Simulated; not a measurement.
Mo

Input

```
crystal:
  lattice:
    - [2.7444256414, 0.0, 0.0]
    - [-1.3722128207, 2.3767423242, 0.0]
    - [0.0, 0.0, 9.5655303475]
  atoms:
    - { symbol: Mo, position: [1.0, 0.0, 1.0] }
    - { symbol: Mo, position: [0.0, 0.0, 0.5] }
    - { symbol: Mo, position: [0.3333333333, 0.6666666667, 0.25] }
    - { symbol: Mo, position: [0.6666666667, 0.3333333333, 0.75] }
hamiltonian:
  xc: revpbe
  pseudopotentials:
    kind: paw
    paw:
      Mo: "pseudopotentials/Mo.paw"
basis:
  ecutwfc: 420
  fft_grid_basis: typed
kpoints:
  mp_grid: { grid: [15, 15, 4], shift: [0, 0, 0] }
magnetization:
  spin_polarized: false
scf:
  occupations: { method: fermi_dirac, width: 0.1 }
  lower_state_search: "off"
output:
  stress: true
  write_density: true
  write_potential: true
  elf: true
  volumetric_format: npy
```

Below, planes, directions and counts refer to the conventional cell (a = 2.74 Å, b = 2.74 Å, c = 9.57 Å, α = 90.00°, β = 90.00°, γ = 120.00°).

Space group P6₃/mmc; set up as Mo, dhcp; a generated structure, not necessarily the stable one; changed on purpose from its base cell (volume × 0.96); computed pressure about 10 GPa in this cell; computed without spin polarisation.

These are results of an electronic-structure code, DFT, revPBE, plane waves (420 eV) with PAW, scalar-relativistic, not measurements.

**Predict the valence pseudo-density and electron localisation function between the atoms.**

Mo–Mo (2.74 Å): the density is about 0.37 e/Å³ at the midpoint; the ELF is about 0.30 at the midpoint (no localised pair shows between them).

**Metal or insulator at this level of theory?**

It has no gap at the Fermi level in this calculation.

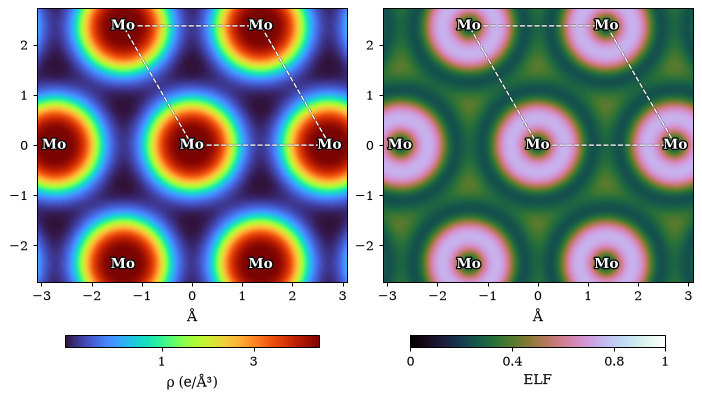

Computed valence pseudo-density and electron localisation function on the (001) plane of the conventional cell, in this order. 

The density is the valence pseudo-density of a PAW calculation; it isn't the true density close to the nuclei.

Cost: the revPBE equation of state behind this (4 atoms in its input) took 4.8 s of wall time on 2 threads (processor not recorded). The program was a development build.
